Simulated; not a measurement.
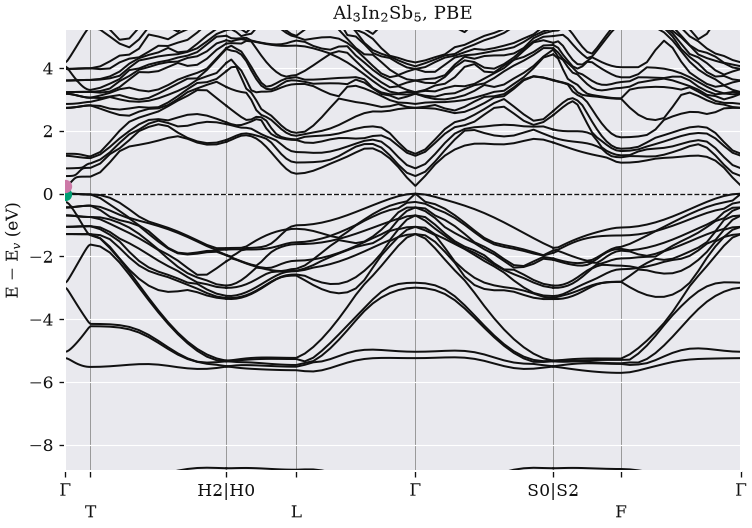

Band structure of Al₃In₂Sb₅, space group R3m (No. 160), 10 atoms in the cell. Method: DFT PBE, scalar-relativistic, plane waves, PAW, no spin polarisation, 12×12×12 k mesh, 420 eV cutoff, Gaussian smearing of 0.01 eV. Energies are counted from the top of the valence band.

The bands leave a gap. The gap along this path is 0.25 eV and direct: both edges lie at Γ. Two bands meet at the valence-band top at Γ: it is doubly degenerate (spin aside). The top valence band spans 1.7 eV and the lowest conduction band 1.6 eV. The direct gaps are 0.25 eV at Γ, 0.57 eV at T and 2.06 eV at F.

The structure is an invented one, so it need not be a known or stable phase. Spin-orbit coupling is left out, which matters for Sb.

The PBE single point behind this (10 atoms in its input) took 11 min (wall time) on 4 threads of Arm Neoverse V1, with a peak memory of 5.4 GiB. The host was shared with other jobs. The program was a development build.
